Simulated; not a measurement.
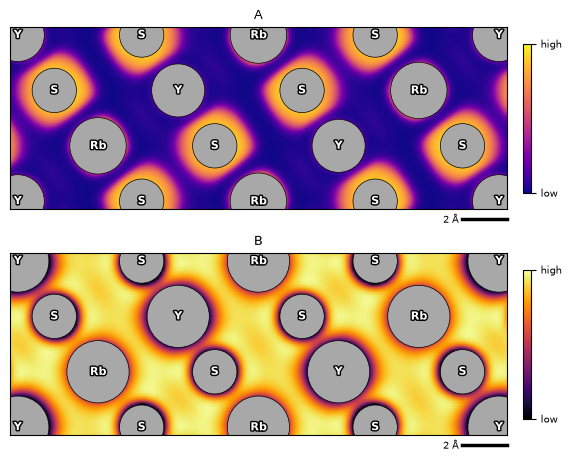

RbYS2: 2 fields on the (110) plane of the conventional cell, with unlabelled colour scales. Grey discs cover the atomic cores.

Space group R-3m; built by placing these elements on a known structure type; not relaxed (largest force 1.9 eV/Å); computed pressure about −4 GPa in this cell.

Method: DFT, PAW plane waves, PBE.

```
Y Rb S
1.0
     4.31556    0.00000    0.00000
    -2.15778    3.73739    0.00000
     0.00000    0.00000   21.64862
Y Rb S
3 3 6
Direct
  0.00000 0.00000 0.50000
  0.33333 0.66667 0.16667
  0.66667 0.33333 0.83333
  0.00000 0.00000 0.00000
  0.66667 0.33333 0.33333
  0.33333 0.66667 0.66667
  0.00000 0.00000 0.24260
  0.66667 0.33333 0.57593
  0.33333 0.66667 0.90927
  0.00000 0.00000 0.75740
  0.66667 0.33333 0.09073
  0.33333 0.66667 0.42407
```

### Match the panels to the quantities (electron localisation function and electrostatic potential energy of an electron).

Panel A: electron localisation function. Panel B: electrostatic potential energy of an electron (low next to the atoms, rising into the space between them). From the grid: Y–S (2.98 Å): the ELF peaks at about 0.85 in the valence shell of S, 0.9 Å from its nucleus, and drops to about 0.15 between the two atoms (a largely ionic contact). Rb–S (3.17 Å): the ELF peaks at about 0.85 in the valence shell of S, 0.8 Å from its nucleus, and drops to about 0.05 between the two atoms; an ionic contact with no shared pair.

Cost: the run behind this (4 atoms in its input) took 43 s of wall time on one thread (processor not recorded). The program was a development build.
